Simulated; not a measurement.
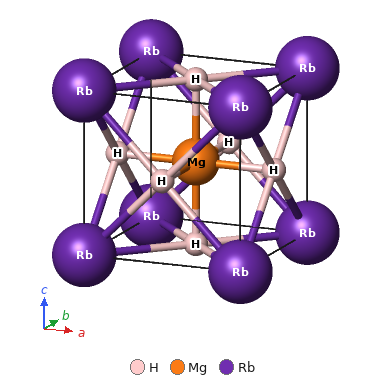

The image is a ball-and-stick drawing of a crystal, viewed slightly off an axis. The box is the conventional unit cell; atoms on or close to its faces, edges and corners are drawn wherever they repeat. Cell: a = 4.18 Å, b = 4.18 Å, c = 4.18 Å, α = 90.00°, β = 90.00°, γ = 90.00°.

The model is a generated cell, made by putting these elements into a known structure type (the compound may or may not exist in this form); its atoms and cell weren't optimised. An electronic-structure calculation with the program was run on it.

**Give a description of the structure.**

The formula is RbMgH3. The structure has Pm-3m (No. 221) symmetry and a primitive cubic lattice. Among the common structure types it is cubic perovskite. It has 5 atoms to the cell (1 Rb, 1 Mg, 3 H). Each H has four Rb and two Mg in a distorted octahedral arrangement (about 3.0 Å to Rb, 2.1 Å to Mg). Around each Mg lie six H in an octahedral arrangement at about 2.1 Å. Rb is coordinated by twelve H in a cuboctahedral arrangement at about 3.0 Å. The bonds build a three-dimensional framework.

Method used: DFT, PAW plane waves, r2SCAN. It ran with a basis cut at 500 eV, a 6×6×6 mesh of k-points, Fermi-Dirac smearing of 0.035 eV, no spin polarisation.

**Is the electronic structure metallic or gapped?**

A semiconductor at this level, with a gap of 2.70 eV on the k-mesh.

**List the Bader charges.**

Rb +0.77 e; Mg +1.65 e; H -0.81 e.

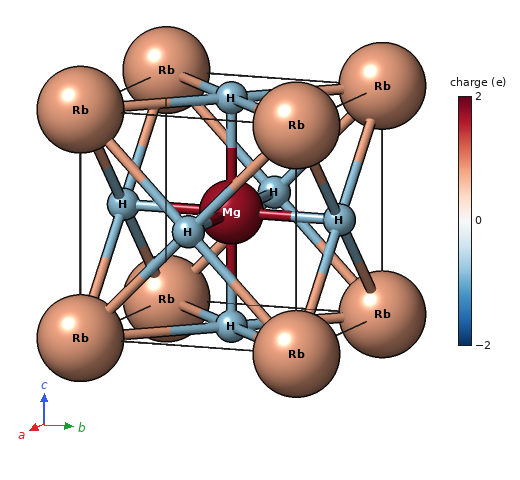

The atoms coloured by those charges. The run's cell of 5 atoms is drawn.

**Can this geometry be taken as optimised?**

No. All forces vanish to within 0.01 eV/Å. The pressure is -1.9 GPa, so the cell would contract.

Cost: the run behind this (5 atoms in its input) took 26 s (wall time) on one thread (processor not recorded). The program was a development build.
